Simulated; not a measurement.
**TeWSe (slab): density, localisation and related maps**

Input file:

```
crystal:
  lattice:
    - [3.434222913, 0.0, 0.0]
    - [-1.7171114565, 2.9741242849, 0.0]
    - [0.0, 0.0, 31.4682406024]
  atoms:
    - { symbol: W, position: [0.3333333333, 0.6666666667, 0.2885919724] }
    - { symbol: Se, position: [0.6666666667, 0.3333333333, 0.3396645741] }
    - { symbol: Te, position: [0.6666666667, 0.3333333333, 0.2297513842] }
  periodic: [true, true, false]
kpoints:
  mp_grid: { grid: [12, 12, 1] }
  band_path:
    path: [[0.0, 0.0, 0.0], [0.5, 0.0, 0.0], [0.3333333333, 0.3333333333, 0.0]]
    npoints: 1
hamiltonian:
  xc: r2scan
scf:
  occupations: { method: fixed }
  n_extra_bands: 4
output:
  forces: true
  stress: true
  eigenvalues: true
  write_density: true
  write_potential: true
  elf: true
  volumetric_format: npy
```

Run with:

```sh
dft run input.yaml --threads 2 --pin off --max-ram 29491MiB --backend cpu --events-out ev --progress --plain --runs-dir out
```

Started from the 2H monolayer (Janus) prototype, which need not be the ambient phase.

Computed with DFT, r2SCAN, plane waves, PAW.

The density is the valence pseudo-density of a PAW calculation; it isn't the true density close to the nuclei.

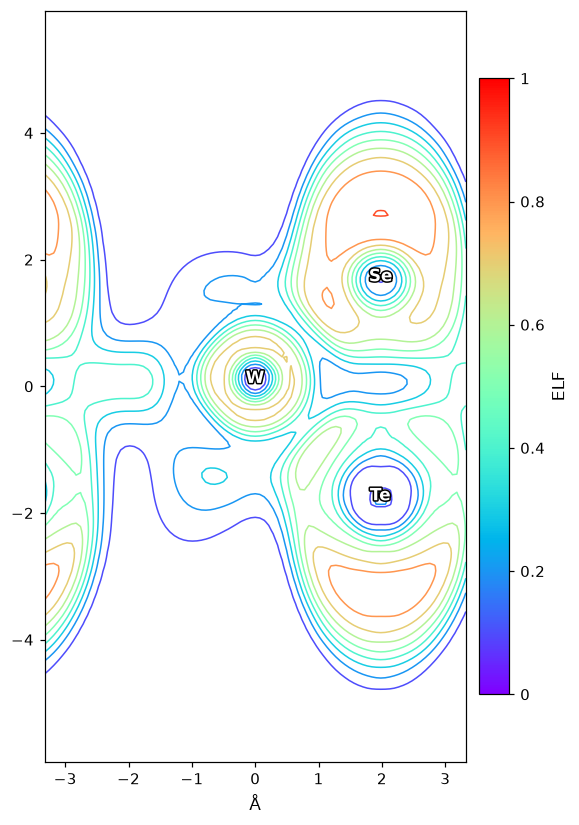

Figure 1. Electron localisation function on the (110) plane of the calculation cell, a cut from vacuum to vacuum.

**What does the map show?**

Atoms in the plane: W, Se and Te.
W–Se (2.55 Å): the ELF is about 0.55 at the midpoint.
Te–W (2.71 Å): the ELF peaks at about 0.65 between the atoms.
The features right at W lie inside the PAW spheres, where the map follows smoothed inner orbitals and isn't to be read closely.

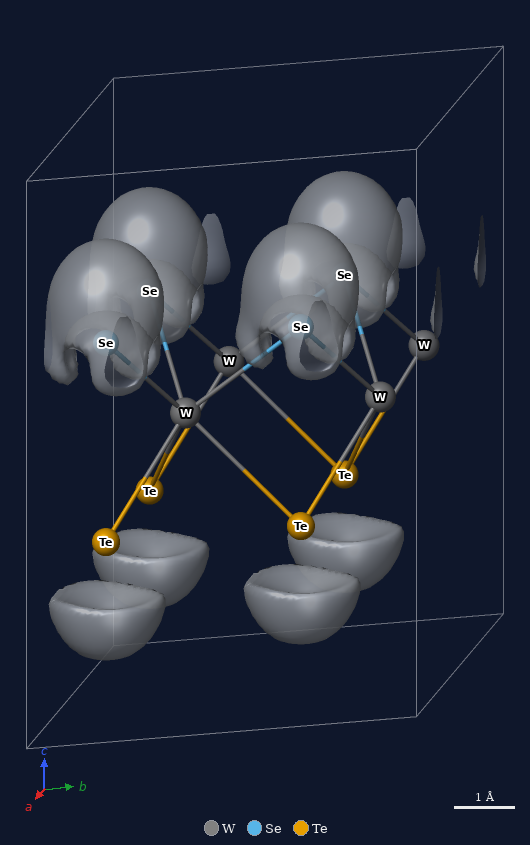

Figure 2. Isosurface of the ELF at 0.75 (grey), seen slightly off an axis. Only the valence region is drawn (cores and ρ < 0.01 e/Å³ removed). Sticks mark near contacts.

**Identify the bonds, lone pairs and shells in this picture.**

The surface consists of one lobe on Te, pointing away from the bonds (lone pairs) and one region wrapped around Se (its valence shell), counted in one cell of 3 atoms. Counts are for one cell; the picture repeats the cell along the surface.

**Does the calculation make it a metal, or give it a gap?**

It is gapped, with a Kohn–Sham gap of 1.4 eV at the computed k-points, an upper bound to the gap of this method.

Run time: the r2SCAN single point behind this (3 atoms in its input) needed 20 s of wall time on 2 threads of AMD EPYC 7R13 (Zen 3), with a peak memory of 1.4 GiB. The host was shared, so the time is rough. The program was a development build.
